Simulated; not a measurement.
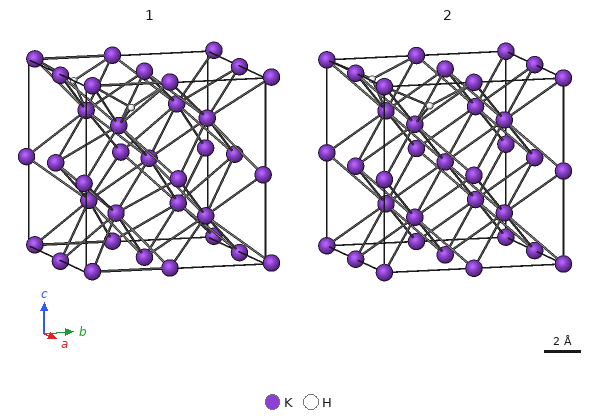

Two geometries of a defect cell of composition K₁₆H, drawn at one scale. One is the start of a relaxation, the other its converged end. Style: ball-and-stick. Shown: the cell of the calculation, slightly off an axis.

Computed with an electronic-structure code, DFT PBEsol, scalar-relativistic, plane waves, PAW. Settings: plane-wave cutoff 420 eV; k-point mesh 2 × 2 × 2; occupations gaussian; smearing width 0.15 eV; no spin polarisation; atoms relaxed in a fixed cell; force threshold 0.03 eV/Å; at most 60 steps.

Q: Which geometry has the lower energy?

A: Structure 1 is the relaxed one. It is an interstitial H in bcc K. The run was meant to prepare an end point of a later path (interstitial hop) calculation, from a guessed geometry; whether the relaxed structure still is that end point isn't judged here. The largest moves, 0.35 Å, are those of K atoms. Largest moves by element: K 0.35 Å, H 0.10 Å. The cell stays as it was. Some distances before and after: K–K 5.230 → 4.529 Å, K–K 4.529 → 4.168 Å, H–K 2.977 → 2.630 Å, H–K 2.907 → 2.630 Å. Bond angles that change, for instance: K–H–K 130.5° → 119.0°. The energy falls by 0.168 eV per cell of the calculation in 5 geometry steps. Largest force component: 0.21 eV/Å at the start, 0.0035 eV/Å at the end.

Run time: the PBEsol relaxation behind this (17 atoms in its input) needed 25 s (wall time) on 4 threads of AMD EPYC 9R14 (Zen 4), with a peak memory of 2.5 GiB. Launch command: `dft run input.yaml --threads 4 --pin off --max-ram 10240MiB --backend cpu --events-out ev --progress --plain --runs-dir out`. The host was shared, so the time is rough. The program was a development build.
